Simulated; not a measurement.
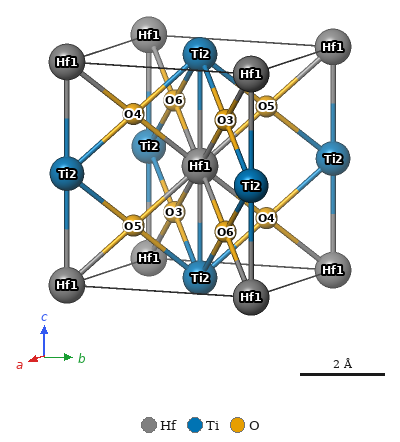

**Figure 1.** The structure as given in the input (ball-and-stick view of the cell 2 times as large as that of the calculation, set on its symmetry axes, seen slightly off an axis; atoms are numbered from 1 in the order of the input). Near neighbours in the crystal (not all of them lie inside the picture): Hf has 8 O at 2.18 Å and 2 Ti at 2.71 Å; Ti has 2 Hf at 2.71 Å and 8 O at 2.18 Å; O has 2 Hf at 2.18 Å and 2 Ti at 2.18 Å.

Band-structure calculation, with input and output: HfTiO₄

System: HfTiO₄ (I4/mmm, 6 atoms in the cell).
Method: DFT PBE, scalar-relativistic, plane waves, PAW, no spin polarisation.

The structure was made by a generator, so it may or may not be a known phase. Figures and captions count atoms from 1; the log counts them from 0 in places.

The program's output:
```
scf.n_extra_bands = 15 over 31 filled bands (N_el = 62.0): the run solves 46 bands
Engine: dft, x86_64-unknown-linux-gnu
Pseudopotentials: kind: paw
Pseudopotential: Hf, paw, valence charge 26, recommended cutoff 420 eV (normal), Hf.paw
Pseudopotential: Ti, paw, valence charge 12, recommended cutoff 420 eV (normal), Ti.paw
Pseudopotential: O, paw, valence charge 6, recommended cutoff 420 eV (normal), O.paw
Functional definition: PBE
  parameter kappa = 0.804
  parameter beta = 0.06672455060314922
  exchange = pbe_x(kappa = kappa, mu = beta*pi^2/3)
  correlation = pbe_c(beta = beta)
Crystal: 6 atoms, lattice volume = 63.353 Å³
Basis set: ecut = 420 eV, 1245 PW (Γ), exchange–correlation on 60×60×60 points (8 copies of the dense FFT grid, shifted against one another)
Bands: 46, of which v1, the nominal top of the filled ones, is band 31 counted from 1 (30 counted from 0)
Symmetry: 16 space group operations
Space group: I4/mmm (ITA 139), of the structure as read, at distance tolerance 4.0e-5 Å
k-points: 163 of 1728
Non-local potential: Hf, projectors of the file, l = 0: 3, l = 1: 2, l = 2: 2, l = 3: 3
Non-local potential: Ti, projectors of the file, l = 0: 3, l = 1: 2, l = 2: 3, l = 3: 1
Non-local potential: O, projectors of the file, l = 0: 2, l = 1: 2, l = 2: 1
PAW form: soft (Blöchl's): semilocal exchange-correlation on the pseudo side does not see the compensation charge
PAW one-centre angular grid: Hf, 590 points (default); XC on 64 Gauss nodes
PAW one-centre angular grid: Ti, 590 points (default); XC on 64 Gauss nodes
PAW one-centre angular grid: O, 110 points (default); XC on 64 Gauss nodes
Initial density: superposition of atomic densities (neutral atoms: chi_scale 0, normalization atom), corrected by the library's trained network
Initial wavefunctions: pseudopotential atomic-orbital guess
Functional: x = pbe(κ = 0.804, μ = 0.2195149727645171), c = pbe(β = 0.06672455060314922)
SCF iter   1: F=—  HF=-20495.524175 eV  |F-HF|=—  |Δ(HF+E_count)|=         —  Δρ=6.94e-3  dr2=3.09e-2  ethr=1.77e-3  ⟨swp⟩=5.2  Hψ=27281  notcnv=0  defer=404
preconditioner: auto → LDOS  [metal: Δε(μ)=0.019 eV  Ē_g=20.229 eV  σ=0.100 eV  W_gap=0.11  n_scr=18 (ndim 8)  ℏωp=35.5 eV  f_vac=0.064  D(μ)=2.05/eV (n_scr^D=14)  β→1.0]
SCF iter   2: F=—  HF=-20495.527816 eV  |F-HF|=—  |Δ(HF+E_count)|=   3.64e-3  Δρ=4.79e-3  dr2=1.60e-2  ethr=4.98e-5  ⟨swp⟩=2.0  Hψ=11790  notcnv=0  defer=873
SCF iter   3: F=—  HF=-20495.526005 eV  |F-HF|=—  |Δ(HF+E_count)|=   1.81e-3  Δρ=1.29e-3  dr2=1.19e-3  ethr=2.58e-5  ⟨swp⟩=2.7  Hψ=10493  notcnv=0  defer=873
SCF iter   4: F=—  HF=-20495.525976 eV  |F-HF|=—  |Δ(HF+E_count)|=   2.86e-5  Δρ=2.85e-4  dr2=6.78e-5  ethr=1.92e-6  ⟨swp⟩=2.8  Hψ=9670  notcnv=0  defer=873
SCF iter   5: F=—  HF=-20495.525995 eV  |F-HF|=—  |Δ(HF+E_count)|=   1.90e-5  Δρ=7.48e-5  dr2=2.51e-6  ethr=1.09e-7  ⟨swp⟩=2.2  Hψ=9953  notcnv=0  defer=873
SCF iter   6: F=—  HF=-20495.525995 eV  |F-HF|=—  |Δ(HF+E_count)|=   3.51e-7  Δρ=1.99e-5  dr2=1.20e-7  ethr=4.05e-9  ⟨swp⟩=2.0  Hψ=11061  notcnv=0  defer=873
SCF iter   7: F=-20495.525995 eV  HF=-20495.525995 eV  |F-HF|=1.39e-9  |Δ(HF+E_count)|=   2.18e-8  Δρ=7.38e-6  dr2=2.25e-8  ethr=1.61e-10  ⟨swp⟩=14.2  Hψ=52335  notcnv=0
SCF 1 converged in 7 iterations: F = -20495.525995 eV  dr2 = 2.25e-8
  greatest PAW one-centre occupation: 0.999 electrons in one spin orbital (limit 2), on the Hf atom at site 0 (counted from 0), in its partial waves of l = 3
```

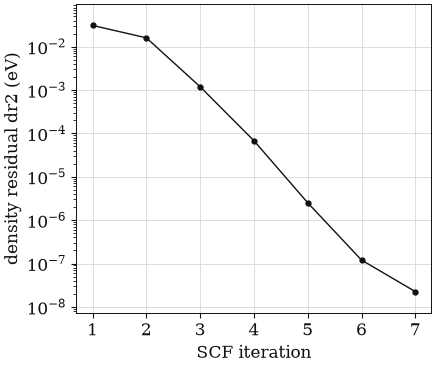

**Figure 2.** Convergence of the self-consistent field: density residual dr2 against the SCF iteration. The residual falls at every step.

```
NSCF: frozen V_eff on 130 k-points
NSCF: frozen V_eff on 288 k-points
SCF converged after 7 iterations
Free energy (F): -20495.525995 eV
Harris-Foulkes:  -20495.525995 eV  (|F-HF|=1.39e-9)
Internal energy: -20495.515276 eV  (E = F + TS)
E sigma→0 (E₀):  -20495.520635 eV
Entropy (-TS):   -0.010719 eV (-1.786 meV/atom)
Fermi energy:    13.693817 eV
--- Per-component energies (eV) ---
  E_band       = -174.808427
  E_kinetic    = 1391.452186
  E_local      = -7803.312298  (includes V_loc(G=0)·N_el)
  E_nonlocal   = -1046.042726
  E_hartree    = 3465.933008
  E_xc         = -692.872767
  E_vxc        = -765.278050  (∫ρ·V_xc dr)
  E_paw        = -8603.719810  (= ΣΔE_a)
  E_vpaw       = 1116.493999  (= ΣTr[D̂ρ^β])
  E_aug_tail   = 0.009733  (compensation charges beyond the density's cutoff)
  E_ewald      = -7206.962602
  E_smearing   = -0.010719  (= −TS)
  E_closure    = 0.000000  (closes the sum)
  Σ components = -20495.525995   (vs F -20495.525995, Δ=0.00e0)
--- Forces (eV/Å), atoms counted from 1 ---
  atom   1  Hf    -0.00000000     0.00000000     0.00000000
  atom   2  Ti     0.00000000    -0.00000000     0.00000000
  atom   3  O      0.00000000     0.00000000    -0.00000000
  atom   4  O      0.00000000    -0.00000000     0.00000000
  atom   5  O      0.00000000    -0.00000000     0.00000000
  atom   6  O      0.00000000     0.00000000     0.00000000
  max |Σ_I F_I| component: 1.94e-29 eV/Å
--- Stress (GPa, compression-positive) ---
        0.016360       0.000000       0.000000
        0.000000       0.016360       0.000000
        0.000000      -0.000000       0.016458
  P = ⅓ Tr σ = 0.0164 GPa (0.164 kbar)
--- Band table (eV; the first three rows and the last of 163) ---
  k-point 0: bands = ["-48.0923", "-44.6438", "-20.9055", "-20.8399", "-20.8399", "-16.8888", "-16.7845", "-16.7845", "-5.8442", "-4.1815", "-4.1815", "-3.5427", "2.0075", "2.0197", "2.0206", "2.0206", "2.0467", "2.0499", "2.0499", "8.6917", "9.1329", "9.1329", "9.2223", "9.7636", "9.7636", "11.4873", "11.8924", "12.3590", "12.7448", "12.9325", "12.9325", "13.7113", "14.2638", "14.8985", "15.0128", "15.0128", "16.2966", "18.1629", "18.8707", "19.1728", "19.1728", "19.6155", "25.5597", "26.2769", "26.6668", "29.9838"]
  k-point 1: bands = ["-48.0922", "-44.6438", "-20.9068", "-20.8414", "-20.8399", "-16.8915", "-16.7908", "-16.7844", "-5.7859", "-4.1902", "-4.1394", "-3.5528", "2.0108", "2.0206", "2.0211", "2.0234", "2.0477", "2.0504", "2.0505", "8.6527", "9.0211", "9.1474", "9.3051", "9.5797", "9.7593", "11.4300", "11.9442", "12.2595", "12.4645", "12.7456", "12.8426", "13.8081", "14.1389", "14.9860", "15.0520", "15.2995", "16.4565", "18.2194", "18.9982", "19.2101", "19.4824", "19.8052", "25.6603", "26.0466", "26.6636", "30.0153"]
  k-point 2: bands = ["-48.0921", "-44.6437", "-20.9104", "-20.8457", "-20.8398", "-16.8986", "-16.8075", "-16.7841", "-5.6208", "-4.2138", "-4.0223", "-3.5857", "2.0156", "2.0204", "2.0298", "2.0312", "2.0502", "2.0516", "2.0523", "8.5317", "8.7425", "9.1248", "9.1850", "9.5481", "9.7592", "11.2314", "11.8614", "11.8917", "12.1191", "12.3192", "12.8086", "13.8240", "14.0267", "15.1212", "15.1839", "15.9140", "16.8567", "18.3391", "19.3082", "19.3215", "20.2778", "20.3348", "25.4567", "25.9381", "26.6062", "30.0511"]
  k-point 162: bands = ["-48.0909", "-44.6435", "-20.9471", "-20.8638", "-20.8638", "-16.9678", "-16.8579", "-16.8579", "-4.2499", "-3.7771", "-3.7771", "-2.7651", "2.0526", "2.0620", "2.0620", "2.0673", "2.0830", "2.0830", "2.1955", "5.7647", "6.7745", "7.1289", "7.1289", "7.2445", "7.9131", "10.4224", "10.4224", "10.9631", "12.9878", "12.9878", "14.0225", "14.5151", "15.1842", "17.5450", "17.7427", "17.7427", "19.1484", "19.6551", "23.0518", "23.6108", "23.6108", "25.3336", "25.3336", "25.7420", "25.8154", "27.0017"]
--- Löwdin populations: 6 sites ---
  site symbol       q [e]
     0     Hf     24.7090
     1     Ti     10.6740
     2      O      6.6086
     3      O      6.6086
     4      O      6.6086
     5      O      6.6086
  spilling = 0.002949 (of n_electrons = 62.000000)
--- Bader charges: 6 sites ---
  site symbol  charge [e]  shift [e]
     0     Hf      2.5723     0.0046
     1     Ti      2.0801     0.0005
     2      O     -1.1631     0.0010
     3      O     -1.1631     0.0010
     4      O     -1.1631     0.0010
     5      O     -1.1630     0.0010
  estimated error of the sums over rays = 3.5e-4 e
```

File bader_charges.tsv:
```
# site	symbol	x_ang	y_ang	z_ang	partial_charge_e	electrons	volume_ang3	relative_density_drop	shared_charge_e	partial_wave_shift_e
# quadrature_error_electrons = 3.5e-4
0	Hf	0.0000	0.0000	0.0000	2.57227	69.42773	9.77	-	2.57227	0.00461
1	Ti	0.0000	0.0000	2.7082	2.08013	19.91987	7.96	-	2.08013	0.00048
2	O	1.2091	1.2091	1.3541	-1.16310	9.16310	11.41	-	-1.16310	0.00103
3	O	1.2091	-1.2091	1.3541	-1.16313	9.16313	11.41	-	-1.16313	0.00103
4	O	-1.2091	1.2091	1.3541	-1.16313	9.16313	11.41	-	-1.16313	0.00103
5	O	1.2091	1.2091	-1.3541	-1.16302	9.16302	11.41	-	-1.16302	0.00103
```

File populations.tsv:
```
# site	symbol	l	j	q
# orbitals = lowdin
# n_electrons = 62.000000
# spilling = 0.002949
0	Hf	0_5S	-	1.961586
0	Hf	0_6S	-	0.459343
0	Hf	1_5P	-	5.982579
0	Hf	2_5D	-	2.309543
0	Hf	3_4F	-	13.995927
1	Ti	0_3S	-	1.915192
1	Ti	0_4S	-	0.427109
1	Ti	1_3P	-	5.985038
1	Ti	2_3D	-	2.346661
2	O	0_2S	-	1.745420
2	O	1_2P	-	4.863132
3	O	0_2S	-	1.745420
3	O	1_2P	-	4.863132
4	O	0_2S	-	1.745420
4	O	1_2P	-	4.863132
5	O	0_2S	-	1.745420
5	O	1_2P	-	4.863132
```

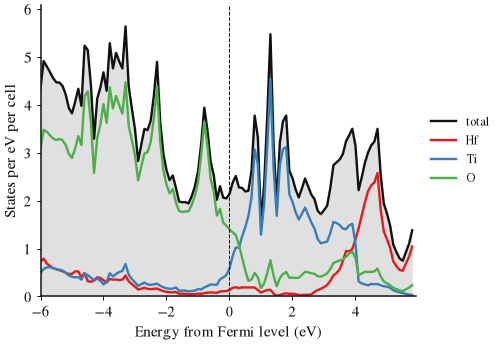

**Figure 3.** Density of states (projected on Löwdin-orthogonalised atomic shells), with energies from the Fermi level. There are states at the Fermi level: a metal at this level of theory.

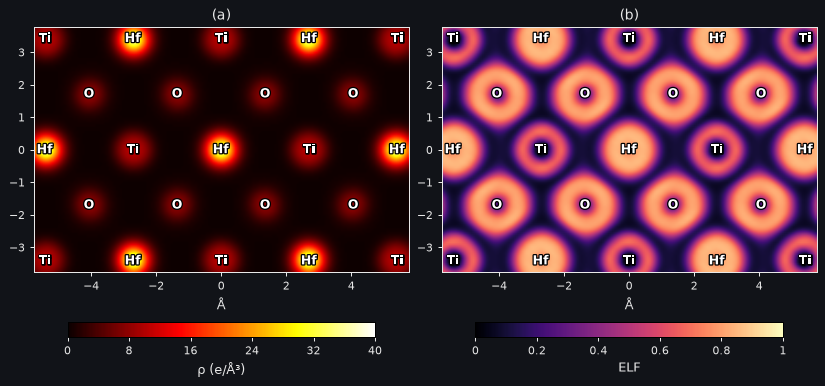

**Figure 4.** (a) valence pseudo-density; (b) ELF on the (11̄0) plane of the conventional cell. The section cuts through Hf, Ti and O sites. Hf–O (2.18 Å): the density is about 0.59 e/Å³ at the midpoint; the ELF peaks at about 0.85 in the valence shell of O, 0.6 Å from its nucleus, and drops to about 0.15 between the two atoms; a polar contact without a shared pair, in a metal. Ti–O (2.18 Å): the density is about 0.41 e/Å³ at the midpoint; the ELF is about 0.15 at the midpoint; no shared pair; the contact is polar. Hf–Ti (2.71 Å): the density is about 0.22 e/Å³ at the midpoint; the ELF is about 0.10 at the midpoint; no localised pair between them. Away from the nuclei the density in this plane falls to 0.17 e/Å³ at its lowest. The strong features right at Hf and Ti lie inside the PAW spheres (semicore, d or f shells) and say nothing about bonding. The plotted fields are those of the smooth pseudo-waves, so they aren't physical inside the PAW spheres.

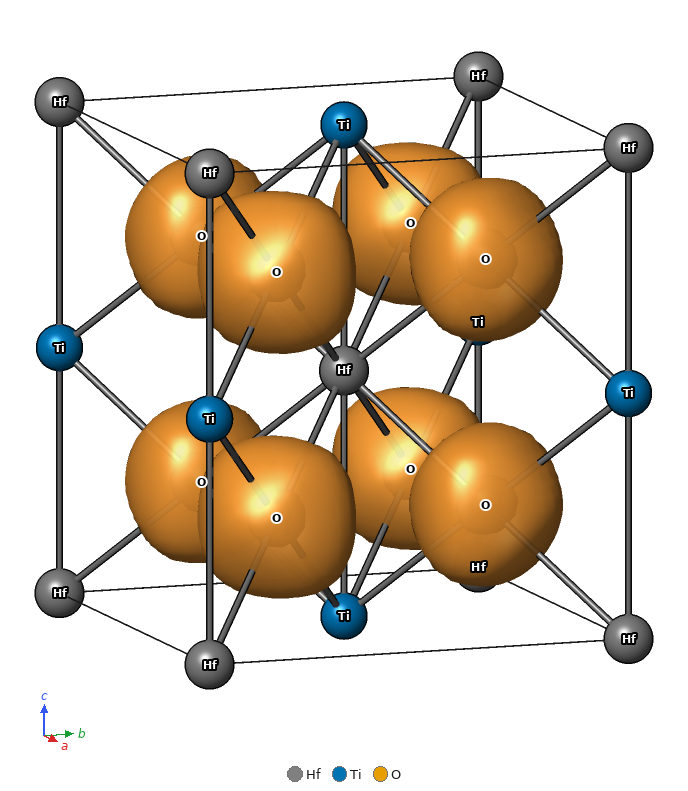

**Figure 5.** Isosurface of the electron localisation function at 0.65 (orange), seen slightly off an axis. Core shells and regions of very low density are left out. Sticks mark near contacts. The outline is the cell set on symmetry axes. Along the contacts the grid gives the following. Hf–O (2.18 Å): the ELF peaks at about 0.85 in the valence shell of O, 0.6 Å from its nucleus, and drops to about 0.15 between the two atoms; no shared pair; the contact is polar. Ti–O (2.18 Å): the ELF is about 0.15 at the midpoint; no shared pair; the contact is polar.

The run was set up as follows.

The input:
```yaml
crystal:
  lattice:
    - [-2.4182951655, 2.4182951655, 2.7082394335]
    - [2.4182951655, -2.4182951655, 2.7082394335]
    - [2.4182951655, 2.4182951655, -2.7082394335]
  atoms:
    - { symbol: Hf, position: [0.0, 0.0, 0.0] }
    - { symbol: Ti, position: [0.5, 0.5, 0.0] }
    - { symbol: O, position: [0.5, 0.5, 0.5] }
    - { symbol: O, position: [0.0, 0.5, 0.0] }
    - { symbol: O, position: [0.5, 0.0, 0.0] }
    - { symbol: O, position: [0.0, 0.0, 0.5] }
basis:
  ecutwfc: 420
kpoints:
  mp_grid: { grid: [12, 12, 12] }
  band_path:
    path:
      - [[0.0, 0.0, 0.0], [0.0, 0.0, 0.5], [0.25, 0.25, 0.25], [0.0, 0.5, 0.0], [0.0, 0.0, 0.0], [0.5, 0.5, -0.5], [0.44933544, 0.55066456, -0.44933544]]
      - [[-0.44933544, 0.44933544, 0.44933544], [0.0, 0.0, 0.0]]
      - [[0.0, 0.0, 0.5], [-0.39867087, 0.39867087, 0.5]]
      - [[0.5, 0.5, -0.39867087], [0.5, 0.5, -0.5]]
    npoints: 14
hamiltonian:
  xc: pbe
scf:
  occupations: { method: gaussian, width: 0.1 }
  n_extra_bands: 15
output:
  forces: true
  stress: true
  eigenvalues: true
  populations: true
  dos: { projected: true, de: 0.02, nscf_kmesh: { grid: [15, 15, 15] } }
  bader: true
  write_density: true
  write_potential: true
  elf: true
  volumetric_format: npy
```

Command:
```bash
dft run input.yaml --threads 1 --pin off --max-ram 2560MiB --backend cpu --events-out ev --progress --plain --runs-dir out
```

Results in brief:

```csv
quantity,value
outcome,converged
space group (tolerance 0.01 Å),I4/mmm (139)
electrons treated,62
free energy,−20495.5260 eV
Fermi energy,13.694 eV
gap on the k-point mesh,none (metallic)
pressure,0.02 GPa
largest force (length of the vector),under 0.001 eV/Å
hardware,"1 thread of Intel Xeon (Granite Rapids), 32 GiB of memory available, shared host"
wall time,57 s
peak memory,0.84 GiB
```

Spin–orbit coupling is left out, which matters for Hf.
